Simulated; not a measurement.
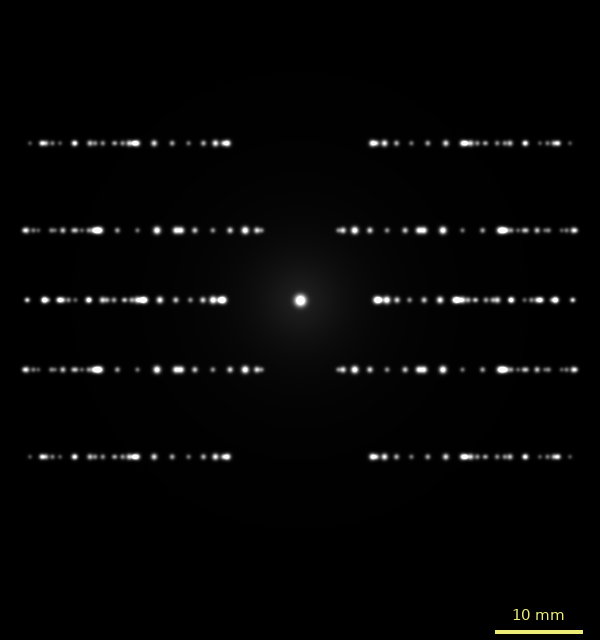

Simulated X-ray rotation photograph: Mo Kα radiation (λ = 0.7107 Å), cylindrical film of radius 30.0 mm unrolled, rotation axis vertical and normal to the beam, kinematic intensities without Lorentz or polarisation factors, the film spanning ±63° about the beam; spots down to d = 0.67 Å.

**What lattice repeat along the rotation axis do the layer lines give?**

The first layer line lies 8.0 mm from the equator, so tan ν = 0.267, sin ν = 0.258 and the period is λ/sin ν = 2.76 Å. Further lines follow at 18.0 mm.

The crystal is W, space group P6_3/mmc (No. 194), a = 2.76 Å, c = 9.72 Å (hexagonal axes). Structure: coordinates from a relaxation with the program, DFT PBEsol, scalar-relativistic, plane waves, PAW; the starting structure was generated, so it need not be a known form of this composition.

**About which axis was it rotated?**

About [100] (or an equivalent direction), whose length in the conventional cell is 2.759 Å.

Time and hardware: the PBEsol cell relaxation behind this (4 atoms in its input) took 2.9 min of wall time on one thread (processor not recorded). The program was a development build.
